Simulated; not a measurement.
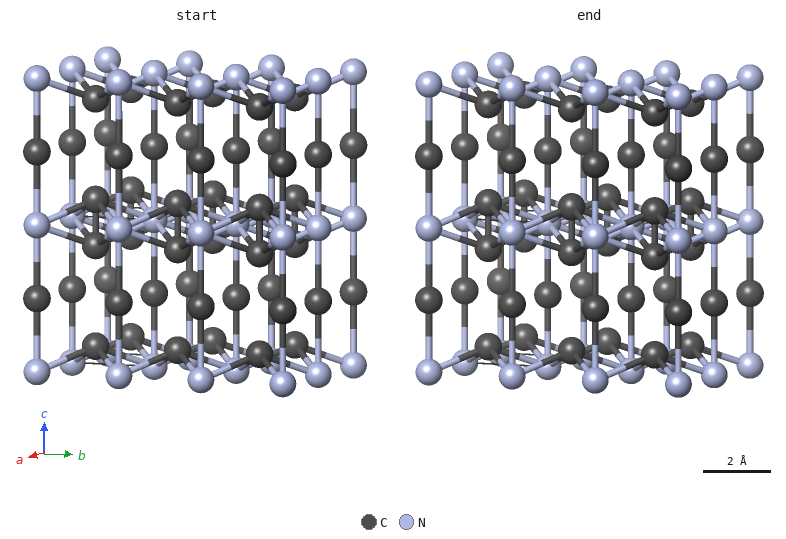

The structure of solid C3N (a generated structure, set up in P4/mmm) (coarse preliminary run) before (left) and after (right) a relaxation, at one scale.

A ball-and-stick model of the cell of the calculation, repeated 2 × 3 × 2 with one cell outlined, seen slightly off an axis.

Theory: DFT PBE, scalar-relativistic, plane waves, PAW. Settings: plane-wave cutoff 420 eV; k-point mesh 6 × 6 × 4; occupations gaussian; smearing width 0.1 eV; no spin polarisation; cell and atoms relaxed; force threshold 0.04 eV/Å; at most 70 steps.

Question: Summarise the run.

Answer: The largest moves relative to the cell, 0.007 Å, are those of C atoms. N stays in place. The volume changes by +0.9 %, with a = b 2.699 → 2.738 Å (+1.4 %), c 4.464 → 4.378 Å (−1.9 %). Some distances before and after: C–N 2.232 → 2.189 Å, C–N 2.033 → 2.056 Å, C–C 1.400 → 1.387 Å. The space group stays P4/mmm (No. 123). After 4 accepted moves (5 points after the start) the energy has fallen by 5.3 meV per atom. The largest force component goes from 0.066 to 0.0016 eV/Å. The pressure goes from −0.14 to 0.12 GPa. The SCF was repeated once at an unchanged geometry on a basis and grid sized afresh for the cell, which shifted the energy by 0.3 meV per atom at most.

Limits of the set-up: the k-point mesh may be coarse for a cell with partly filled bands.

Cost: a run of the PBE cell relaxation behind this (4 atoms in its input) took 2.6 s (wall time) on one thread of AMD EPYC 9R45 (Zen 5), with a peak memory of 0.32 GiB. Launch command: `dft run input.yaml --threads 1 --pin off --max-ram 2560MiB --backend cpu --events-out ev --progress --plain --runs-dir out`. The host was shared with other jobs. The program was a development build.
